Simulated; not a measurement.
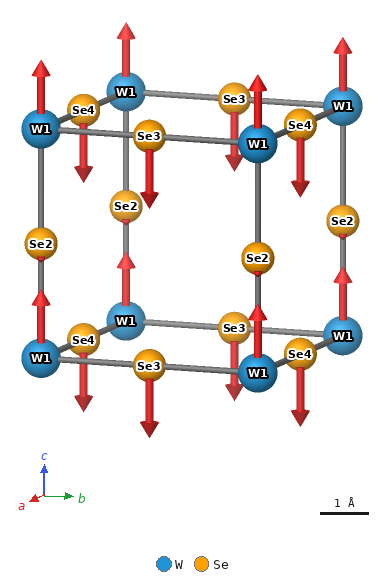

The lowest optical mode of a crystal of WSe$_{3}$ (a generated structure), space group Pm-3m (No. 221), at the zone centre. Displacements are drawn as red arrows; their common scale and sign are arbitrary. The picture is a ball-and-stick view of the cell of the calculation, seen slightly off an axis.

Level of theory: DFT PBE, scalar-relativistic, plane waves, PAW.

Input
```yaml
crystal:
  lattice:
    - [4.9476323421, 0.0, 0.0]
    - [0.0, 4.9476323421, 0.0]
    - [0.0, 0.0, 4.9476323421]
  atoms:
    - { symbol: W, position: [0.0, 0.0, 0.0] }
    - { symbol: Se, position: [0.0, 0.0, 0.5] }
    - { symbol: Se, position: [0.0, 0.5, 0.0] }
    - { symbol: Se, position: [0.5, 0.0, 0.0] }
basis:
  ecutwfc: 420
kpoints:
  mp_grid: { grid: [8, 8, 8] }
hamiltonian:
  xc: pbe
scf:
  occupations: { method: fermi_dirac, width: 0.15 }
output:
  eigenvalues: true
phonons:
  method: dfpt
  eigenvectors: true
  qmesh: [2, 2, 2]
  temperatures: { t_max: 1000, t_step: 100 }
  qpath:
    path:
      - [[0.0, 0.0, 0.0], [0.0, 0.5, 0.0], [0.5, 0.5, 0.0], [0.0, 0.0, 0.0], [0.5, 0.5, 0.5], [0.0, 0.5, 0.0]]
      - [[0.5, 0.5, 0.5], [0.5, 0.5, 0.0]]
    npoints: 8
```

Run as
```bash
dft run input.yaml --threads 4 --pin off --max-ram 12288MiB --backend cpu --events-out ev --progress --plain --runs-dir out
```

The frequencies depend somewhat on the k-mesh and the smearing.

### Is the structure stable against all modes at this point?

No. This is the T₁u mode (triply degenerate; one member of the set is drawn) at 1.75i THz, the lowest optical level, infrared-active by symmetry. All motion is along c; the kinetic energy is shared as Se 51 %, W 49 %. In this calculation the crystal has no gap, so free carriers would screen its infrared response. The frequency is imaginary, so the structure is unstable against this distortion. Freezing in the drawn pattern lowers the space group from Pm-3m to P4mm (No. 99).

The PBE phonon run behind this took 5.1 min (wall time) on 4 threads of Arm Neoverse V1, with a peak memory of 1.7 GiB. The host was shared with other jobs. The program was a development build.
